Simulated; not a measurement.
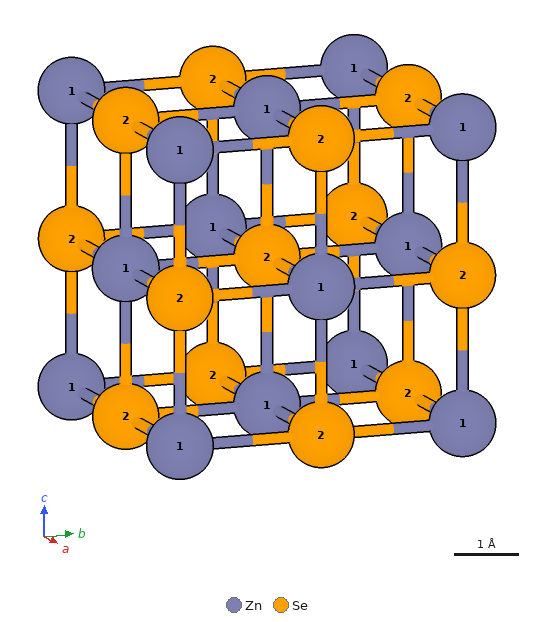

Figure 1. The input geometry (ball-and-stick view of the cell 4 times as large as that of the calculation, set on its symmetry axes, seen slightly off an axis; atoms are numbered from 1 in the order of the input). Near neighbours in the crystal (not all of them lie inside the picture): Zn has 6 Se at 2.38 Å; Se has 6 Zn at 2.38 Å.

## Single-point calculation of ZnSe

- system: ZnSe (Fm-3m, 2 atoms in the cell)
- method: DFT, PBE, PAW with the program's default frozen-core files, scalar-relativistic, no spin polarisation

Its volume is 0.70 times that of the source entry. It belongs to a series of runs on one base structure; here: volume scaled by 0.7, to set the pressure. Figures and captions count atoms from 1; the log counts them from 0 in places.

## Output
```
Engine: dft, x86_64-unknown-linux-gnu
Pseudopotentials: kind: paw
Pseudopotential: Zn, paw, valence charge 12, recommended cutoff 420 eV (normal), Zn.paw
Pseudopotential: Se, paw, valence charge 16, recommended cutoff 420 eV (normal), Se.paw
Functional definition: PBE
  parameter kappa = 0.804
  parameter beta = 0.06672455060314922
  exchange = pbe_x(kappa = kappa, mu = beta*pi^2/3)
  correlation = pbe_c(beta = beta)
Crystal: 2 atoms, lattice volume = 27.064 Å³
Basis set: ecut = 420 eV, 531 PW (Γ), exchange–correlation on 48×48×48 points (8 copies of the dense FFT grid, shifted against one another)
Bands: 18, of which v1, the nominal top of the filled ones, is band 14 counted from 1 (13 counted from 0)
Symmetry: 48 space group operations
Space group: Fm-3m (ITA 225), of the structure as read, at distance tolerance 3.0e-5 Å
k-points: 120 of 3375
Non-local potential: Zn, projectors of the file, l = 0: 2, l = 1: 2, l = 2: 3, l = 3: 1
Non-local potential: Se, projectors of the file, l = 0: 2, l = 1: 2, l = 2: 3, l = 3: 1
PAW form: soft (Blöchl's): semilocal exchange-correlation on the pseudo side does not see the compensation charge
PAW one-centre angular grid: Zn, 590 points (default); XC on 64 Gauss nodes
PAW one-centre angular grid: Se, 590 points (default); XC on 64 Gauss nodes
Initial density: superposition of atomic densities (neutral atoms: chi_scale 0, normalization atom), corrected by the library's trained network
Initial wavefunctions: pseudopotential atomic-orbital guess
Functional: x = pbe(κ = 0.804, μ = 0.2195149727645171), c = pbe(β = 0.06672455060314922)
SCF iter   1: F=—  HF=-8787.444893 eV  |F-HF|=—  |Δ(HF+E_count)|=         —  Δρ=1.58e-3  dr2=2.54e-4  ethr=1.77e-3  ⟨swp⟩=5.1  Hψ=11059  notcnv=0
preconditioner: auto → Kerker (q_TF=auto, 2.744 Å⁻¹)  [metal: Δε(μ)=0.061 eV  Ē_g=14.178 eV  σ=0.100 eV  W_gap=0.15  n_scr=14 (ndim 8)  ℏωp=30.3 eV  f_vac=0.000  D(μ)=0.46/eV (n_scr^D=0)]
SCF iter   2: F=—  HF=-8787.444986 eV  |F-HF|=—  |Δ(HF+E_count)|=   9.37e-5  Δρ=5.43e-4  dr2=2.36e-5  ethr=9.07e-7  ⟨swp⟩=2.5  Hψ=5125  notcnv=0
SCF iter   3: F=—  HF=-8787.445014 eV  |F-HF|=—  |Δ(HF+E_count)|=   2.78e-5  Δρ=5.01e-4  dr2=2.50e-5  ethr=8.42e-8  ⟨swp⟩=2.0  Hψ=3849  notcnv=0
SCF iter   4: F=—  HF=-8787.445029 eV  |F-HF|=—  |Δ(HF+E_count)|=   1.52e-5  Δρ=6.90e-5  dr2=1.03e-6  ethr=8.42e-8  ⟨swp⟩=2.0  Hψ=3730  notcnv=0
SCF iter   5: F=—  HF=-8787.445028 eV  |F-HF|=—  |Δ(HF+E_count)|=   1.29e-6  Δρ=5.08e-5  dr2=5.22e-7  ethr=3.67e-9  ⟨swp⟩=2.0  Hψ=3858  notcnv=0
SCF iter   6: F=-8787.445028 eV  HF=-8787.445028 eV  |F-HF|=8.51e-9  |Δ(HF+E_count)|=   1.02e-7  Δρ=1.62e-5  dr2=5.85e-8  ethr=3.57e-10  ⟨swp⟩=7.7  Hψ=16282  notcnv=0
SCF 1 converged in 6 iterations: F = -8787.445028 eV  dr2 = 5.85e-8
  greatest PAW one-centre occupation: 1.000 electrons in one spin orbital (limit 2), on the Se atom at site 1 (counted from 0), in its partial waves of l = 2
```

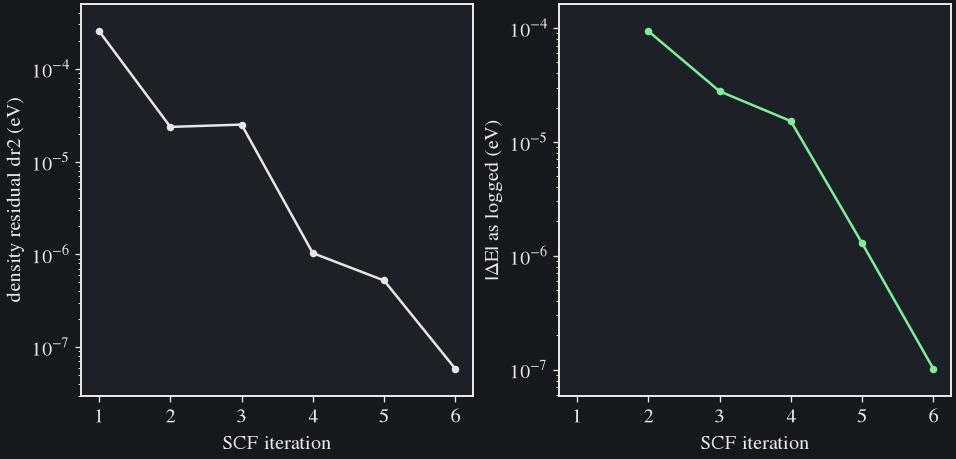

Figure 2. Convergence of the self-consistent field: density residual dr2 and size of the energy change against the SCF iteration. The residual falls almost steadily, with no more than small rises.

```
SCF converged after 6 iterations
Free energy (F): -8787.445028 eV
Harris-Foulkes:  -8787.445028 eV  (|F-HF|=8.51e-9)
Internal energy: -8787.430310 eV  (E = F + TS)
E sigma→0 (E₀):  -8787.437669 eV
Entropy (-TS):   -0.014718 eV (-7.359 meV/atom)
Fermi energy:    15.914978 eV
--- Per-component energies (eV) ---
  E_band       = -167.051471
  E_kinetic    = 261.814598
  E_local      = -3244.899375  (includes V_loc(G=0)·N_el)
  E_nonlocal   = 17.558915
  E_hartree    = 1564.953319
  E_xc         = -247.419745
  E_vxc        = -158.271385  (∫ρ·V_xc dr)
  E_paw        = -3736.789152  (= ΣΔE_a)
  E_vpaw       = -173.148080  (= ΣTr[D̂ρ^β])
  E_aug_tail   = -0.000995  (compensation charges beyond the density's cutoff)
  E_ewald      = -3402.647875
  E_smearing   = -0.014718  (= −TS)
  E_closure    = 0.000000  (closes the sum)
  Σ components = -8787.445028   (vs F -8787.445028, Δ=0.00e0)
--- Forces (eV/Å), atoms counted from 1 ---
  atom   1  Zn    -0.00000000     0.00000000    -0.00000000
  atom   2  Se     0.00000000    -0.00000000     0.00000000
  max |Σ_I F_I| component: 3.62e-31 eV/Å
--- Stress (GPa, compression-positive) ---
       56.998914       0.000000       0.000000
        0.000000      56.998914       0.000000
       -0.000000      -0.000000      56.998914
  P = ⅓ Tr σ = 56.9989 GPa (569.989 kbar)
--- Band table (eV; the first three rows and the last of 120) ---
  k-point 0: bands = ["-32.0403", "-32.0403", "-32.0289", "-32.0289", "-32.0289", "-1.2187", "8.0214", "8.0214", "8.0340", "8.0340", "8.0340", "14.9915", "14.9915", "14.9915", "19.4434", "24.4564", "24.4564", "24.4564"]
  k-point 1: bands = ["-32.0403", "-32.0403", "-32.0289", "-32.0288", "-32.0288", "-1.1448", "7.9956", "7.9956", "8.0192", "8.0443", "8.0443", "14.4028", "15.0184", "15.0184", "19.9093", "23.9691", "24.5154", "24.5154"]
  k-point 2: bands = ["-32.0402", "-32.0402", "-32.0287", "-32.0285", "-32.0285", "-0.9255", "7.9202", "7.9202", "7.9689", "8.0772", "8.0772", "13.1425", "15.0975", "15.0975", "20.6120", "23.5616", "24.3188", "24.3188"]
  k-point 119: bands = ["-32.0411", "-32.0389", "-32.0276", "-32.0270", "-32.0243", "1.9778", "7.4994", "7.6669", "7.6814", "8.3977", "8.9319", "9.8220", "9.9280", "10.9618", "20.0445", "22.5834", "24.1005", "24.8540"]
```

## File rho_z.tsv
```
# z_ang	rho[e/angstrom^3]
# format = dft-planar-average/11
# lattice	0.000000000	2.382981958	2.382981958
# lattice	2.382981958	0.000000000	2.382981958
# lattice	2.382981958	2.382981958	0.000000000
# sites	2
# site	30	0.000000000	0.000000000	0.000000000
# site	34	2.382981958	2.382981958	2.382981958
0.000000	1.705096e0
0.140419	1.531201e0
0.280837	1.142252e0
0.421256	7.791326e-1
0.561674	5.612632e-1
0.702093	4.721423e-1
0.842511	4.684203e-1
0.982930	5.394093e-1
1.123348	7.109409e-1
1.263767	1.020195e0
1.404186	1.451395e0
1.544604	1.865424e0
1.685023	2.041370e0
1.825441	1.865424e0
1.965860	1.451395e0
2.106278	1.020195e0
2.246697	7.109409e-1
2.387115	5.394093e-1
2.527534	4.684203e-1
2.667953	4.721423e-1
2.808371	5.612632e-1
2.948790	7.791326e-1
3.089208	1.142252e0
3.229627	1.531201e0
```

## File v_z.tsv
```
# z_ang	v_es[eV]	v_tot[eV]
# format = dft-planar-average/11
# xc	pbe
# density_cutoff_ev	1680
# datasets	Zn=:simpson_from_first_knot:soft	Se=:simpson_from_first_knot:soft
# lattice	0.000000000	2.382981958	2.382981958
# lattice	2.382981958	0.000000000	2.382981958
# lattice	2.382981958	2.382981958	0.000000000
# sites	2
# site	30	0.000000000	0.000000000	0.000000000
# site	34	2.382981958	2.382981958	2.382981958
0.000000	6.722864e0	-5.796039e0
0.140419	6.859294e0	-5.620377e0
0.280837	7.240325e0	-5.125191e0
0.421256	7.733603e0	-4.452736e0
0.561674	8.082652e0	-3.886402e0
0.702093	8.243499e0	-3.520062e0
0.842511	8.485718e0	-3.167199e0
0.982930	8.967005e0	-2.751847e0
1.123348	9.499539e0	-2.435053e0
1.263767	9.815691e0	-2.381853e0
1.404186	9.948539e0	-2.494820e0
1.544604	1.004149e1	-2.581212e0
1.685023	1.007739e1	-2.610163e0
1.825441	1.004149e1	-2.581212e0
1.965860	9.948539e0	-2.494820e0
2.106278	9.815691e0	-2.381853e0
2.246697	9.499539e0	-2.435053e0
2.387115	8.967005e0	-2.751847e0
2.527534	8.485718e0	-3.167199e0
2.667953	8.243499e0	-3.520062e0
2.808371	8.082652e0	-3.886402e0
2.948790	7.733603e0	-4.452736e0
3.089208	7.240325e0	-5.125191e0
3.229627	6.859294e0	-5.620377e0
```

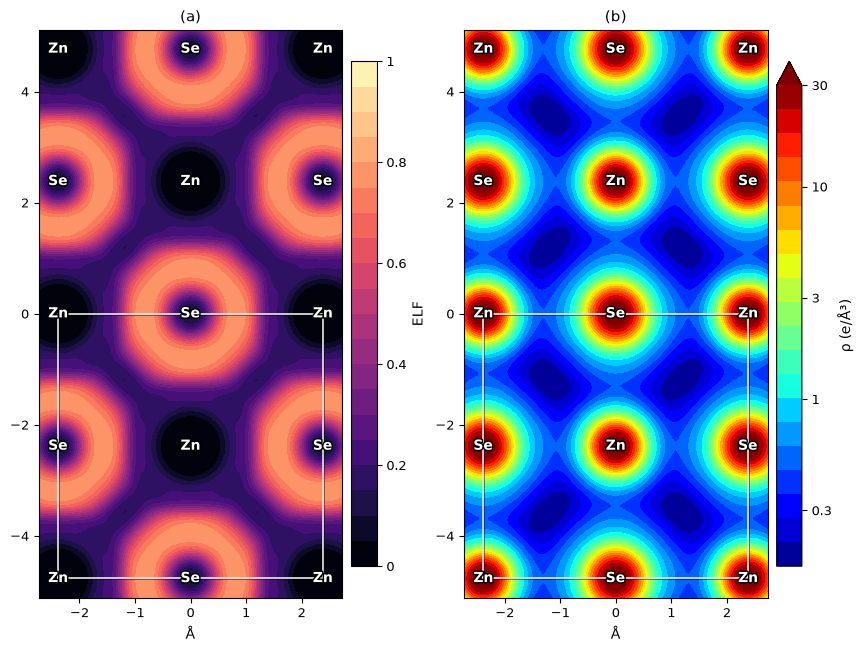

Figure 3. (a) electron localisation function; (b) valence pseudo-density on the (010) plane of the conventional cell. Atoms in the plane: Zn and Se. Zn–Se (2.38 Å): ρ is about 0.5 e/Å³ halfway; the ELF is about 0.50 at the midpoint (no shared pair; the contact is polar). Away from the nuclei the density in this plane falls to 0.16 e/Å³ at its lowest. The fields are those of the smooth PAW valence density.

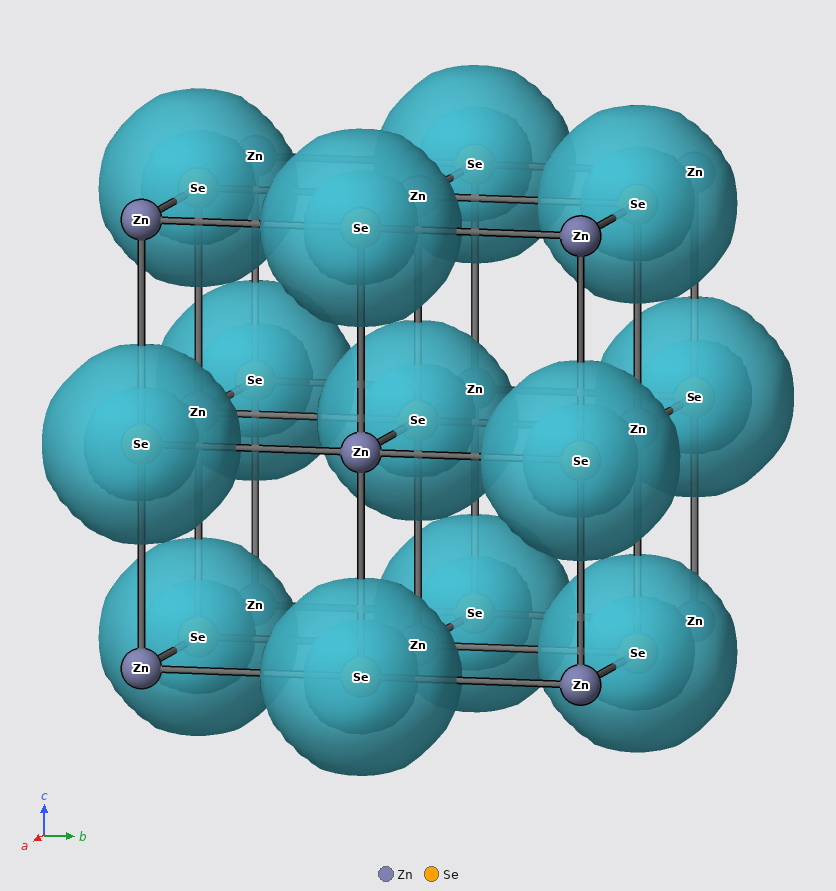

Figure 4. Isosurface of the ELF at 0.7 (cyan), seen slightly off an axis. Core shells and regions of very low density are left out. Sticks mark near contacts. The outline is the cell set on symmetry axes. Values along the shortest contacts: Zn–Se (2.38 Å): the ELF is about 0.50 at the midpoint; a polar contact without a shared pair, in a metal.

The run was set up as follows.

## The input
```yaml
crystal:
  lattice:
    - [0.0, 2.3829819578, 2.3829819578]
    - [2.3829819578, 0.0, 2.3829819578]
    - [2.3829819578, 2.3829819578, 0.0]
  atoms:
    - { symbol: Zn, position: [0.0, 0.0, 0.0] }
    - { symbol: Se, position: [0.5, 0.5, 0.5] }
kpoints:
  mp_grid: { grid: [15, 15, 15] }
scf:
  occupations: { method: fermi_dirac, width: 0.1 }
hamiltonian:
  xc: pbe
  pseudopotentials: { kind: paw }
output:
  forces: true
  stress: true
  eigenvalues: true
  write_density: true
  write_potential: true
  elf: true
  volumetric_format: npy
```

Run as:
```bash
dft run input.yaml --threads 1 --pin off --max-ram 3584MiB --backend cpu --events-out ev --progress --plain --runs-dir out
```

## Key numbers

```tsv
quantity	value
outcome	converged
space group (tolerance 0.01 Å)	Fm-3m (225)
electrons treated	28
free energy	−8787.4450 eV
Fermi energy	15.915 eV
pressure	57.00 GPa
largest force (length of the vector)	under 0.001 eV/Å
hardware	1 thread of Intel Xeon (Granite Rapids), 64 GiB of memory available, shared host
wall time	2.1 s
peak memory	0.38 GiB
```

## Remarks

The cell is under a pressure of 57 GPa at this level, so it is not at its equilibrium volume.
